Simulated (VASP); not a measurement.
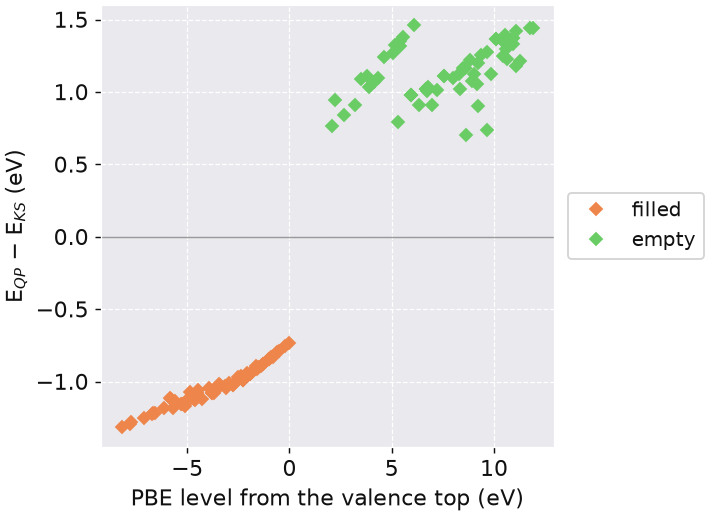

Quasiparticle corrections against the Kohn-Sham levels, at the k points for which they were computed.

System: SiO2, space group Fm-3m (No. 225), 3 atoms in the cell, fluorite type.

VASP; G0W0 (first step of an eigenvalue-self-consistent GW0 run) on PBE, plane waves, PAW, 6×6×6 k mesh, 500 eV cutoff, Gaussian smearing of 0.01 eV.

> What are the Kohn-Sham and quasiparticle gaps on the mesh?

The gap on the mesh goes from 2.07 eV in PBE to 3.57 eV, an opening of 1.50 eV.

> How is the correction shared between the two band edges?

The valence top moves by −0.73 eV and the conduction bottom by +0.77 eV.

> Would a rigid shift of the empty bands (a scissor) do within 3 eV of the edges?

A rigid shift does poorly: within 3 eV of the edges the corrections spread by 0.3 eV among the filled and 0.5 eV among the empty levels.

These values hold for 127 empty bands and a screening cutoff of 180 eV on this mesh, not for the basis limit.
